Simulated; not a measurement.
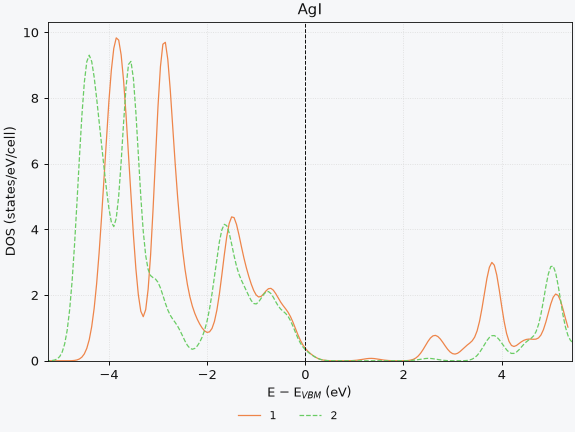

Total densities of states of AgI, space group F-43m (No. 216), 2 atoms in the cell, zincblende type, by two methods on the same cell. The curves are built from the levels of the k mesh with Gaussians 0.4 eV wide, which also blur the band edges. Each is counted from its own valence-band top.

Which curve is which? The methods: PBE, HSE06.

Answer. 1 is PBE; 2 is HSE06. PBE gives a gap of 1.34 eV and HSE06 gives a gap of 2.51 eV.

Settings. PBE: DFT, PBE, plane waves, PAW, no spin polarisation, 4×4×4 k mesh, 420 eV cutoff. HSE06: DFT, HSE06, plane waves, PAW, no spin polarisation, 4×4×4 k mesh, 420 eV cutoff.

Spin-orbit coupling is left out, which matters for I.

Wall-clock times with 2 atoms in the input: PBE single point, 2.4 s; HSE06 single point, 32 s. They ran on 4 threads (processor not recorded). The times give a sense of scale, and aren't a controlled comparison. The program was a development build.
